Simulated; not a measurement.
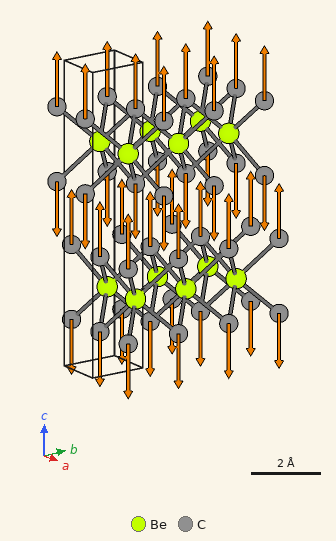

This is a relaxation of crystalline BeC₂ (built on the 2H molybdenite_194 type) (coarse preliminary run). The starting structure is drawn; orange arrows show the displacements (the part carried along by the change of the cell is left out), at their true length.

Style: ball-and-stick. Shown: the cell of the calculation, repeated 2 × 3 × 1 with one cell outlined, slightly off an axis.

Case: 2H molybdenite type (P6_3/mmc, No. 194).

The calculation used DFT r2SCAN, scalar-relativistic, plane waves, PAW. Set-up: plane-wave cutoff 500 eV; k-point mesh 12 × 12 × 2; occupations gaussian; smearing width 0.1 eV; no spin polarisation; cell and atoms relaxed; force threshold 0.04 eV/Å; at most 70 steps.

**What happened in the run?**

The largest moves relative to the cell, 1.66 Å, are those of C atoms. Be stays in place. The drawn cell changes as follows: a = b 2.331 → 2.422 Å (+3.9 %), c 9.068 → 12.990 Å (+43.2 %); the volume changes by +54.6 %. Among the contacts that change: Be–C 1.745 → 3.535 Å, C–C 2.676 → 1.398 Å. New near contacts form: C–C (2.68 → 1.40 Å). Near contacts open: Be–C (1.75 → 3.54 Å). The space group stays P6_3/mmc (No. 194). After 26 accepted moves (28 points after the start) the energy has fallen by 15.969 eV per cell of the calculation. The largest force component goes from 2.5 to 0.0053 eV/Å. Pressure: 37.67 GPa at the start and 0.25 GPa at the end. At 2 points the geometry stayed and the basis and grid were re-selected for the new cell (energy shift of 59.6 meV per cell of the calculation at most each time). The run took 2.7 min on 1 thread of Arm Neoverse V1, on a shared host, peak memory 0.47 GiB.
